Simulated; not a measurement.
Run report: ZnS, geometry relaxation

ZnS (2 atoms in the cell), computed with DFT, PBE, PAW with the program's default frozen-core files, scalar-relativistic, no spin polarisation.

The structure was built on a prototype by a generator; it need not be a known phase. Its volume is 0.82 times that of the source entry. It belongs to a series of runs on one base structure; here: CsCl relaxed under pressure, PAW files.

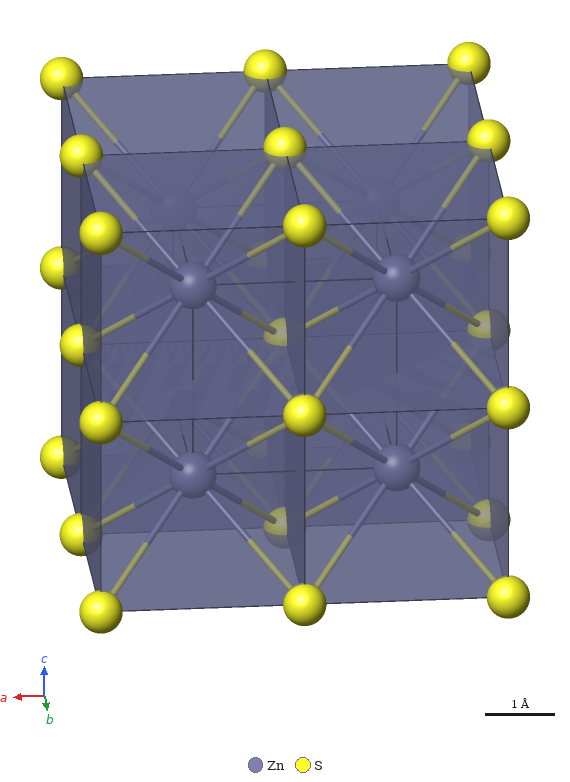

The input geometry (polyhedral view of the cell of the calculation, seen at an oblique angle; polyhedra are completed across the faces of the cell).

## Key numbers

```json
{"quantity": "outcome", "value": "converged"}
{"quantity": "space group (tolerance 0.01 Å)", "value": "Pm-3m (221)"}
{"quantity": "electrons treated", "value": "18"}
{"quantity": "free energy", "value": "−4220.5792 eV"}
{"quantity": "Fermi energy", "value": "11.738 eV"}
{"quantity": "pressure", "value": "18.00 GPa"}
{"quantity": "final volume", "value": "27.72 Å³"}
{"quantity": "largest force (length of the vector) at the end", "value": "under 0.001 eV/Å"}
{"quantity": "final cell", "value": "a = 3.026 Å, b = 3.026 Å, c = 3.026 Å, α = 90.00°, β = 90.00°, γ = 90.00°"}
{"quantity": "hardware", "value": "1 thread of Intel Xeon (Granite Rapids), 64 GiB of memory available, shared host"}
{"quantity": "wall time", "value": "6 s"}
{"quantity": "peak memory", "value": "0.39 GiB"}
```

## Notes

The cell was relaxed to the target pressure of the input; what is minimised is then the enthalpy E + pV.

## Input file
```yaml
crystal:
  lattice:
    - [3.0032923643, 0.0, 0.0]
    - [0.0, 3.0032923643, 0.0]
    - [0.0, 0.0, 3.0032923643]
  atoms:
    - { symbol: Zn, position: [0.0, 0.0, 0.0] }
    - { symbol: S, position: [0.5, 0.5, 0.5] }
kpoints:
  mp_grid: { grid: [15, 15, 15] }
scf:
  occupations: { method: fermi_dirac, width: 0.1 }
hamiltonian:
  xc: pbe
  pseudopotentials: { kind: paw }
output:
  forces: true
  stress: true
  eigenvalues: true
relax:
  f_tol: 0.005
  max_steps: 40
  cell: { p_target: 18.0, stress_tol: 0.03 }
```

Command:
```bash
dft run input.yaml --threads 1 --pin off --max-ram 3584MiB --backend cpu --events-out ev --progress --plain --runs-dir out
```

## What the program printed
```
Engine: dft, x86_64-unknown-linux-gnu
Pseudopotentials: kind: paw
Pseudopotential: Zn, paw, valence charge 12, recommended cutoff 420 eV (normal), Zn.paw
Pseudopotential: S, paw, valence charge 6, recommended cutoff 420 eV (normal), S.paw
Functional definition: PBE
  parameter kappa = 0.804
  parameter beta = 0.06672455060314922
  exchange = pbe_x(kappa = kappa, mu = beta*pi^2/3)
  correlation = pbe_c(beta = beta)
Crystal: 2 atoms, lattice volume = 27.089 Å³
Basis set: ecut = 420 eV, 515 PW (Γ), exchange–correlation on 48×48×48 points (8 copies of the dense FFT grid, shifted against one another)
Bands: 13, of which v1, the nominal top of the filled ones, is band 9 counted from 1 (8 counted from 0)
Symmetry: 48 space group operations
Space group: Pm-3m (ITA 221), of the structure as read, at distance tolerance 3.0e-5 Å
k-points: 120 of 3375
Non-local potential: Zn, projectors of the file, l = 0: 2, l = 1: 2, l = 2: 3, l = 3: 1
Non-local potential: S, projectors of the file, l = 0: 2, l = 1: 2, l = 2: 2
PAW form: soft (Blöchl's): semilocal exchange-correlation on the pseudo side does not see the compensation charge
PAW one-centre angular grid: Zn, 590 points (default); XC on 64 Gauss nodes
PAW one-centre angular grid: S, 110 points (default); XC on 64 Gauss nodes
Initial density: superposition of atomic densities (neutral atoms: chi_scale 0, normalization atom), corrected by the library's trained network
Initial wavefunctions: pseudopotential atomic-orbital guess
Functional: x = pbe(κ = 0.804, μ = 0.2195149727645171), c = pbe(β = 0.06672455060314922)
SCF iter   1: F=—  HF=-4220.500904 eV  |F-HF|=—  |Δ(HF+E_count)|=         —  Δρ=1.85e-3  dr2=6.89e-4  ethr=1.77e-3  ⟨swp⟩=5.0  Hψ=8862  notcnv=0
preconditioner: auto → none  [metal: Δε(μ)=0.061 eV  Ē_g=12.789 eV  σ=0.100 eV  W_gap=0.15  n_scr=6 (ndim 8)  ℏωp=30.3 eV  f_vac=0.000  D(μ)=1.04/eV (n_scr^D=6)  sad-step TF]
SCF iter   2: F=—  HF=-4220.501126 eV  |F-HF|=—  |Δ(HF+E_count)|=   2.22e-4  Δρ=1.06e-3  dr2=2.07e-4  ethr=3.83e-6  ⟨swp⟩=2.1  Hψ=3445  notcnv=0
SCF iter   3: F=—  HF=-4220.501151 eV  |F-HF|=—  |Δ(HF+E_count)|=   2.45e-5  Δρ=4.54e-4  dr2=4.80e-5  ethr=1.15e-6  ⟨swp⟩=2.1  Hψ=2192  notcnv=0
SCF iter   4: F=—  HF=-4220.501145 eV  |F-HF|=—  |Δ(HF+E_count)|=   5.97e-6  Δρ=1.20e-4  dr2=2.23e-6  ethr=2.67e-7  ⟨swp⟩=2.7  Hψ=2723  notcnv=0
SCF iter   5: F=—  HF=-4220.501145 eV  |F-HF|=—  |Δ(HF+E_count)|=   1.18e-8  Δρ=1.40e-5  dr2=4.03e-8  ethr=1.24e-8  ⟨swp⟩=2.2  Hψ=2445  notcnv=0
SCF iter   6: F=-4220.501145 eV  HF=-4220.501145 eV  |F-HF|=5.01e-9  |Δ(HF+E_count)|=   9.68e-9  Δρ=3.74e-6  dr2=6.38e-9  ethr=2.24e-10  ⟨swp⟩=4.3  Hψ=5564  notcnv=0
SCF 1 converged in 6 iterations: F = -4220.501145 eV  dr2 = 6.38e-9
  greatest PAW one-centre occupation: 0.985 electrons in one spin orbital (limit 2), on the Zn atom at site 0 (counted from 0), in its partial waves of l = 2
relax step   1: F+E_penalty+E_count = -4220.50114480 eV  Δ(F+E_penalty+E_count) = +0.000e0 eV  max|allowed force component| = 1.364e-30 eV/Å  Δτ_max = 0.0000 Å  P = +21.594 GPa  Ω = 27.089 Å³  (6 SCF iters, dr2 threshold 1.00e-7 eV, accepted)
Crystal: 2 atoms, lattice volume = 27.699 Å³
Initial density: handed on by an earlier stage of this run
Initial wavefunctions: those handed on with the density
iter 1 solved again at ethr=3.28e-7 eV; its pass at ethr=3.10e-3 eV (dr2=5.90e-5 eV) is discarded
SCF iter   1: F=—  HF=-4220.576260 eV  |F-HF|=—  |Δ(HF+E_count)|=         —  Δρ=6.44e-4  dr2=5.51e-5  ethr=3.28e-7  ⟨swp⟩=2.4  Hψ=11860  notcnv=0
preconditioner: auto → none  [metal: Δε(μ)=0.020 eV  Ē_g=12.647 eV  σ=0.100 eV  W_gap=0.05  n_scr=6 (ndim 8)  ℏωp=29.9 eV  f_vac=0.000  D(μ)=1.05/eV (n_scr^D=6)]
SCF iter   2: F=—  HF=-4220.576229 eV  |F-HF|=—  |Δ(HF+E_count)|=   3.03e-5  Δρ=2.98e-4  dr2=1.08e-5  ethr=3.06e-7  ⟨swp⟩=1.0  Hψ=1563  notcnv=0
SCF iter   3: F=—  HF=-4220.576230 eV  |F-HF|=—  |Δ(HF+E_count)|=   5.29e-7  Δρ=1.08e-4  dr2=1.80e-6  ethr=6.00e-8  ⟨swp⟩=2.3  Hψ=2671  notcnv=0
iter 4 did not close the SCF: its close was put off for the readings that it lacked (scf_convergence_deferred on its scf_iter line)
SCF iter   4: F=-4220.576229 eV  HF=-4220.576229 eV  |F-HF|=7.33e-8  |Δ(HF+E_count)|=   8.77e-7  Δρ=1.77e-5  dr2=4.19e-8  ethr=1.00e-8  ⟨swp⟩=2.0  Hψ=2437  notcnv=0
iter 5 did not close the SCF: its close was put off for the readings that it lacked (scf_convergence_deferred on its scf_iter line)
SCF iter   5: F=-4220.576229 eV  HF=-4220.576229 eV  |F-HF|=2.44e-10  |Δ(HF+E_count)|=   2.10e-8  Δρ=3.58e-6  dr2=1.40e-9  ethr=2.33e-10  ⟨swp⟩=2.0  Hψ=2505  notcnv=0
SCF iter   6: F=-4220.576229 eV  HF=-4220.576229 eV  |F-HF|=9.09e-12  |Δ(HF+E_count)|=  4.13e-10  Δρ=2.85e-7  dr2=1.66e-11  ethr=7.77e-12  ⟨swp⟩=1.6  Hψ=4737  notcnv=0
SCF 2 converged in 6 iterations: F = -4220.576229 eV  dr2 = 1.66e-11
relax step   2: F+E_penalty+E_count = -4220.57622886 eV  Δ(F+E_penalty+E_count) = -7.508e-2 eV  max|allowed force component| = 5.588e-31 eV/Å  Δτ_max = 0.0000 Å  P = +18.124 GPa  Ω = 27.699 Å³  energy of the carried Pulay correction = -4.632e-4 eV  (6 SCF iters, dr2 threshold 2.00e-7 eV, accepted)
Crystal: 2 atoms, lattice volume = 27.722 Å³
iter 1 solved again at ethr=4.07e-10 eV; its pass at ethr=3.10e-3 eV (dr2=7.33e-8 eV) is discarded
SCF iter   1: F=—  HF=-4220.578758 eV  |F-HF|=—  |Δ(HF+E_count)|=         —  Δρ=2.26e-5  dr2=7.27e-8  ethr=4.07e-10  ⟨swp⟩=3.2  Hψ=11397  notcnv=0
preconditioner: auto → none  [metal: Δε(μ)=0.020 eV  Ē_g=12.643 eV  σ=0.100 eV  W_gap=0.05  n_scr=6 (ndim 8)  ℏωp=29.9 eV  f_vac=0.000  D(μ)=1.04/eV (n_scr^D=6)]
iter 2 did not close the SCF: its close was put off for the readings that it lacked (scf_convergence_deferred on its scf_iter line)
SCF iter   2: F=-4220.578734 eV  HF=-4220.578734 eV  |F-HF|=2.57e-9  |Δ(HF+E_count)|=   2.43e-5  Δρ=1.08e-5  dr2=1.42e-8  ethr=4.04e-10  ⟨swp⟩=2.1  Hψ=2518  notcnv=0
iter 3 did not close the SCF: its close was put off for the readings that it lacked (scf_convergence_deferred on its scf_iter line)
SCF iter   3: F=-4220.578734 eV  HF=-4220.578734 eV  |F-HF|=1.06e-9  |Δ(HF+E_count)|=  1.96e-10  Δρ=2.19e-6  dr2=8.02e-10  ethr=7.90e-11  ⟨swp⟩=2.6  Hψ=2635  notcnv=0
iter 4 did not close the SCF: its close was put off for the readings that it lacked (scf_convergence_deferred on its scf_iter line)
SCF iter   4: F=-4220.578734 eV  HF=-4220.578734 eV  |F-HF|=4.89e-10  |Δ(HF+E_count)|=  1.55e-10  Δρ=1.35e-6  dr2=2.51e-10  ethr=4.46e-12  ⟨swp⟩=2.0  Hψ=2510  notcnv=0
iter 5 did not close the SCF: its close was put off for the readings that it lacked (scf_convergence_deferred on its scf_iter line)
SCF iter   5: F=-4220.578734 eV  HF=-4220.578734 eV  |F-HF|=3.73e-11  |Δ(HF+E_count)|=  1.39e-10  Δρ=4.15e-7  dr2=2.15e-11  ethr=1.40e-12  ⟨swp⟩=2.0  Hψ=2244  notcnv=0
SCF iter   6: F=-4220.578734 eV  HF=-4220.578734 eV  |F-HF|=1.82e-12  |Δ(HF+E_count)|=  1.09e-11  Δρ=7.89e-8  dr2=7.79e-13  ethr=1.00e-12  ⟨swp⟩=2.0  Hψ=4071  notcnv=0
SCF 3 converged in 6 iterations: F = -4220.578734 eV  dr2 = 7.79e-13
relax step   3: F+E_penalty+E_count = -4220.57873395 eV  Δ(F+E_penalty+E_count) = -2.505e-3 eV  max|allowed force component| = 1.890e-31 eV/Å  Δτ_max = 0.0000 Å  P = +18.004 GPa  Ω = 27.722 Å³  energy of the carried Pulay correction = -4.800e-4 eV  (6 SCF iters, dr2 threshold 3.86e-8 eV, accepted)
Initial wavefunctions: pseudopotential atomic-orbital guess (no wavefunctions were taken with the density)
iter 1 solved again at ethr=1.87e-7 eV; its pass at ethr=3.10e-3 eV (dr2=3.36e-5 eV) is discarded
SCF iter   1: F=—  HF=-4220.578918 eV  |F-HF|=—  |Δ(HF+E_count)|=         —  Δρ=5.36e-4  dr2=1.82e-6  ethr=1.87e-7  ⟨swp⟩=3.0  Hψ=12833  notcnv=0
SCF iter   2: F=—  HF=-4220.579138 eV  |F-HF|=—  |Δ(HF+E_count)|=   2.20e-4  Δρ=2.74e-4  dr2=9.04e-7  ethr=1.01e-8  ⟨swp⟩=2.0  Hψ=2269  notcnv=0
SCF iter   3: F=—  HF=-4220.579211 eV  |F-HF|=—  |Δ(HF+E_count)|=   7.36e-5  Δρ=7.13e-5  dr2=3.63e-7  ethr=5.02e-9  ⟨swp⟩=2.0  Hψ=2421  notcnv=0
SCF iter   4: F=—  HF=-4220.579214 eV  |F-HF|=—  |Δ(HF+E_count)|=   2.92e-6  Δρ=7.83e-6  dr2=7.41e-10  ethr=2.02e-9  ⟨swp⟩=2.0  Hψ=2403  notcnv=0
SCF iter   5: F=—  HF=-4220.579214 eV  |F-HF|=—  |Δ(HF+E_count)|=   6.37e-8  Δρ=6.70e-7  dr2=4.92e-11  ethr=4.11e-12  ⟨swp⟩=2.4  Hψ=2609  notcnv=0
SCF iter   6: F=-4220.579214 eV  HF=-4220.579214 eV  |F-HF|=9.09e-13  |Δ(HF+E_count)|=  2.84e-10  Δρ=1.33e-7  dr2=5.88e-12  ethr=1.00e-12  ⟨swp⟩=5.0  Hψ=6350  notcnv=0
SCF 4 converged in 6 iterations: F = -4220.579214 eV  dr2 = 5.88e-12
relax step   4: F+E_penalty+E_count = -4220.57921433 eV  Δ(F+E_penalty+E_count) = -4.804e-4 eV  max|allowed force component| = 7.724e-31 eV/Å  Δτ_max = 0.0000 Å  P = +18.001 GPa  Ω = 27.722 Å³  stress off target by 7.96e-4 GPa  SCF on the basis re-selected at this cell (its energy is not comparable with the rows above)  (6 SCF iters)
```

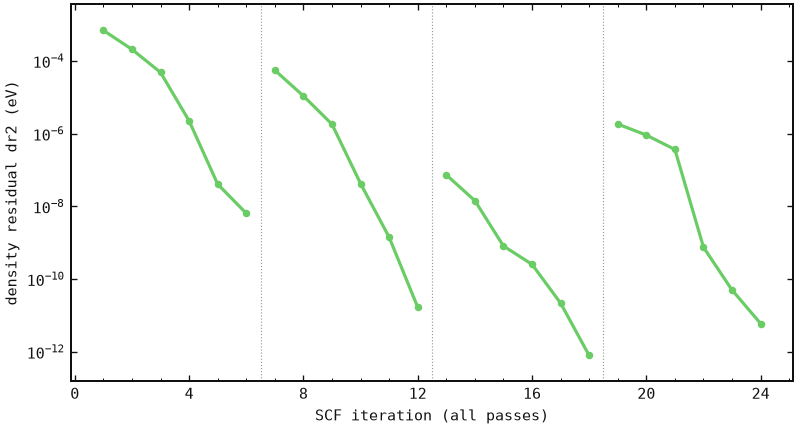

Convergence of the self-consistent field: density residual dr2 against the SCF iteration. The dotted lines part the SCF passes of the relaxation: geometry steps, rejected trials and re-solves on a re-selected basis. The passes take 6, 6, 6 and 6 iterations.

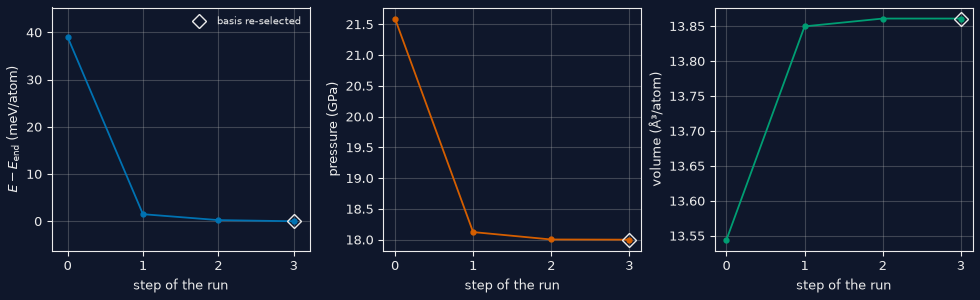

Progress of the relaxation, step by step (the first geometry is step 0 here and step 1 in the log).

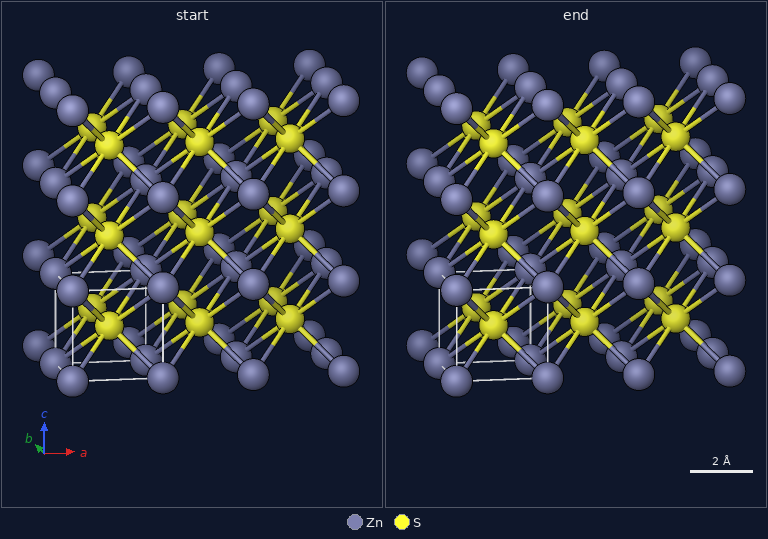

Before (left) and after (right) the relaxation, at one scale (ball-and-stick view of the cell of the calculation, repeated 3 × 2 × 3, seen slightly off an axis). Over 2 geometry steps the energy falls by 38.8 meV per atom. All forces vanish by symmetry, so only the cell relaxes. The pressure goes from 21.59 to 18.00 GPa. No atom moves by more than 0.005 Å relative to the cell. The volume changes by +2.3 %, with a = b = c 3.003 → 3.026 Å (+0.8 %). Among the contacts that change: Zn1–S2 2.601 → 2.621 Å. The space group stays Pm-3m (No. 221). A last SCF at the same geometry on a re-selected plane-wave basis shifts the energy by −0.2 meV per atom. (Atoms are counted from 1 in the order of the input.)

```
basis re-selected at this cell: Δ(F+E_penalty+E_count) = -4.804e-4 eV, ΔP = -0.003 GPa vs the last step (what re-selecting the basis moved, of the pressure what is left beyond the Pulay correction that the steps carried, after the strain that the cell walked since its last selection, with what the two solves' SCF thresholds leave and, on support functions, any second-order correction that the steps lacked; it is no measure of the basis error at this ecutwfc). This SCF's stress stands 7.96e-4 GPa from its target on what of the cell is left free (relax.cell.stress_tol is 3.00e-2 GPa) and its largest allowed force component is 7.72e-31 eV/Å (relax.f_tol is 5.00e-3 eV/Å): within both
SCF converged after 6 iterations
Free energy (F): -4220.579214 eV
Harris-Foulkes:  -4220.579214 eV  (|F-HF|=9.09e-13)
Internal energy: -4220.544802 eV  (E = F + TS)
E sigma→0 (E₀):  -4220.562008 eV
Entropy (-TS):   -0.034413 eV (-17.206 meV/atom)
Fermi energy:    11.738499 eV
--- Per-component energies (eV) ---
  E_band       = 90.225558
  E_kinetic    = 241.522696
  E_local      = -1653.819658  (includes V_loc(G=0)·N_el)
  E_nonlocal   = 645.175430
  E_hartree    = 701.627476
  E_xc         = -235.405729
  E_vxc        = -141.017536  (∫ρ·V_xc dr)
  E_paw        = -2429.977463  (= ΣΔE_a)
  E_vpaw       = -404.889943  (= ΣTr[D̂ρ^β])
  E_aug_tail   = -0.000364  (compensation charges beyond the density's cutoff)
  E_ewald      = -1489.667191
  E_smearing   = -0.034413  (= −TS)
  E_closure    = -0.000000  (closes the sum)
  Σ components = -4220.579214   (vs F -4220.579214, Δ=0.00e0)
--- Forces (eV/Å), atoms counted from 1 ---
  atom   1  Zn    -0.00000000    -0.00000000     0.00000000
  atom   2  S      0.00000000     0.00000000     0.00000000
  max |Σ_I F_I| component: 8.22e-31 eV/Å
--- Stress (GPa, compression-positive) ---
       18.000796       0.000000      -0.000000
        0.000000      18.000796       0.000000
       -0.000000       0.000000      18.000796
  P = ⅓ Tr σ = 18.0008 GPa (180.008 kbar)
--- Band table (eV; the first three rows and the last of 120) ---
  k-point 0: bands = ["-4.1214", "4.1796", "4.1796", "4.7535", "4.7535", "4.7535", "10.1460", "10.1460", "10.1460", "12.0926", "17.4936", "17.4936", "25.5505"]
  k-point 1: bands = ["-4.0653", "4.1832", "4.1842", "4.7368", "4.7368", "4.7548", "9.4899", "10.2097", "10.2097", "12.5570", "17.5329", "17.8160", "24.7972"]
  k-point 2: bands = ["-3.8995", "4.1838", "4.1974", "4.6907", "4.6907", "4.7586", "8.3068", "10.3938", "10.3938", "13.2382", "17.6490", "18.6707", "23.5587"]
  k-point 119: bands = ["0.5946", "3.5896", "3.5896", "3.6771", "4.9480", "4.9480", "8.6114", "8.7902", "8.7902", "12.3700", "12.5294", "12.5294", "15.1347"]
--- Relaxed structure (3 steps of the walk, 3 accepted, 1 SCFs on fresh bases) ---
  F+E_penalty+E_count = -4220.57921433 eV   max|allowed force component| = 7.724e-31 eV/Å   (the final SCF, on the basis selected at the relaxed cell)
  cell:  # Å, volume = 27.7218 Å³
    - [3.0264973111302016, 3.8518598887744713e-34, 2.246918268451775e-34]
    - [2.8888949165808538e-34, 3.0264973111302016, 3.209883240645393e-35]
    - [2.246918268451775e-34, 3.209883240645393e-35, 3.0264973111302016]
  atoms:
    - { symbol: Zn, position: [-2.0874768234657797e-38, 1.518839288768523e-49, 3.7970982219213073e-50] }
    - { symbol: S, position: [0.5, 0.5, 0.5] }
```

## Trajectory as extended XYZ (Å, eV, eV/Å), 4 frames, from step=1 to step=4
```
2
Lattice="3.0033 0.0000 0.0000 0.0000 3.0033 0.0000 0.0000 0.0000 3.0033" Properties=species:S:1:pos:R:3:forces:R:3 step=1 energy=-4220.50115 pressure_GPa=21.59
Zn    0.0000    0.0000    0.0000    0.0000   0.0000   0.0000
S     1.5016    1.5016    1.5016    0.0000   0.0000   0.0000
2
Lattice="3.0257 0.0000 0.0000 0.0000 3.0257 0.0000 0.0000 0.0000 3.0257" Properties=species:S:1:pos:R:3:forces:R:3 step=2 energy=-4220.57623 pressure_GPa=18.12
Zn    0.0000    0.0000    0.0000    0.0000   0.0000   0.0000
S     1.5128    1.5128    1.5128    0.0000   0.0000   0.0000
2
Lattice="3.0265 0.0000 0.0000 0.0000 3.0265 0.0000 0.0000 0.0000 3.0265" Properties=species:S:1:pos:R:3:forces:R:3 step=3 energy=-4220.57873 pressure_GPa=18.00
Zn    0.0000    0.0000    0.0000    0.0000   0.0000   0.0000
S     1.5132    1.5132    1.5132    0.0000   0.0000   0.0000
2
Lattice="3.0265 0.0000 0.0000 0.0000 3.0265 0.0000 0.0000 0.0000 3.0265" Properties=species:S:1:pos:R:3:forces:R:3 step=4 energy=-4220.57921 pressure_GPa=18.00
Zn    0.0000    0.0000    0.0000    0.0000   0.0000   0.0000
S     1.5132    1.5132    1.5132    0.0000   0.0000   0.0000
```
